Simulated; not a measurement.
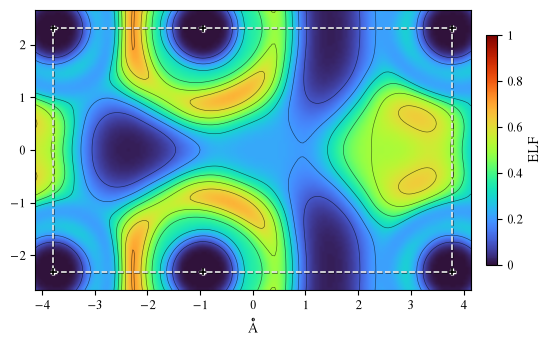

The ELF on a plane through atoms (crosses mark nuclei in the plane).

Computed with an electronic-structure code, DFT, HSE06, plane waves, PAW.

Candidates:
A. GeSe, a = 4.76 Å, b = 4.76 Å, c = 5.83 Å, α = 90.00°, β = 90.00°, γ = 120.00°. Space group P6₃mc; started from the wurtzite prototype, which need not be the ambient phase.
B. InSb, a = 4.62 Å, b = 4.62 Å, c = 7.58 Å, α = 90.00°, β = 90.00°, γ = 120.00°. Space group P6₃mc; started from the wurtzite prototype, which need not be the ambient phase.

Question: Which system is this?

Answer: Candidate B: InSb on the (11̄0) plane of the conventional cell, which holds In and Sb. In–Sb (2.84 Å): the ELF peaks at about 0.70 between the atoms.

Wall time of the runs with 4 atoms in the input: HSE06 relaxation, 5.4 min; HSE06 single point, 6 min. They ran on 2 threads of Arm Neoverse V1. This isn't a like-for-like benchmark. The hosts were shared, and the program was a development build.
